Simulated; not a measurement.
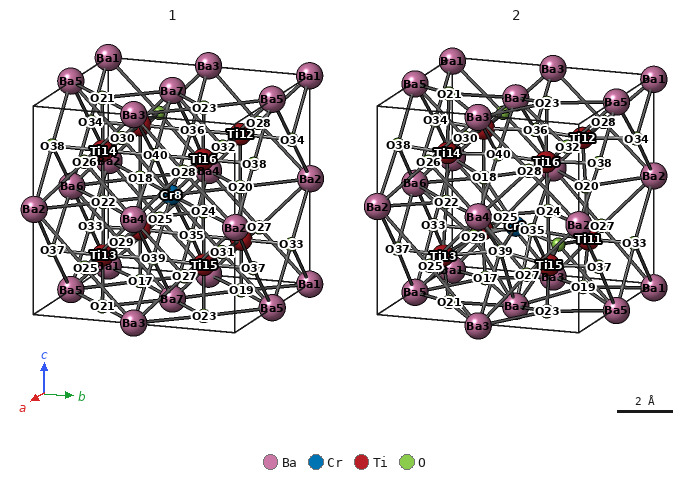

Two geometries of a defect cell of composition Ba₇CrTi₈O₂₄ (cell charge +4), drawn at one scale. One is the start of a relaxation, the other its converged end. Style: ball-and-stick. Shown: the cell of the calculation (origin shifted), slightly off an axis.

Level of theory: DFT, PBEsol, PAW, plane waves. Set-up: plane-wave cutoff 420 eV; k-point mesh 1 × 1 × 1; mesh shifted by (0.25, 0.25, 0.25); no spin polarisation; atoms relaxed in a fixed cell; force threshold 0.03 eV/Å; at most 80 steps.

Question: Which geometry has the lower energy?

Answer: Structure 2 is the relaxed one. The atom that moves furthest is the Cr atom (1.20 Å along −c). Largest moves by element: Cr 1.20 Å, O 0.41 Å, Ba 0.27 Å, Ti 0.19 Å. The cell stays as it was. Among the contacts that change: Cr–O 2.809 → 1.749 Å, Cr–O 2.818 → 1.769 Å, Cr–O 2.807 → 3.819 Å, Cr–O 2.773 → 1.769 Å. Among the angles between lasting bonds that change: Ti–O–Ti 178.1° → 152.8°, O–Ti–O 91.0° → 66.2°, Ti–O–Ti 178.1° → 154.1°. The energy falls by 6.908 eV per cell of the calculation in 19 geometry steps. The largest force component goes from 0.88 to 0.029 eV/Å.

Limits of the set-up: the periodic images lie only 7.9 Å apart, so the values are limited by the cell's size; an element that often carries a moment was run without spin polarisation; the cell is charged, on a uniform background, and energies carry no finite-size correction.

The PBEsol relaxation behind this (40 atoms in its input) took 14 s of wall time on one NVIDIA GB200 GPU, with 8 threads of Arm Neoverse V2. Command: `dft run in.yaml --threads 8 --pin off --max-ram 118750MiB --runs-dir r --events-out ev --progress --plain --backend cuda --devices 0, --max-vram 170GiB`. The host was shared with other jobs. The program was a development build.
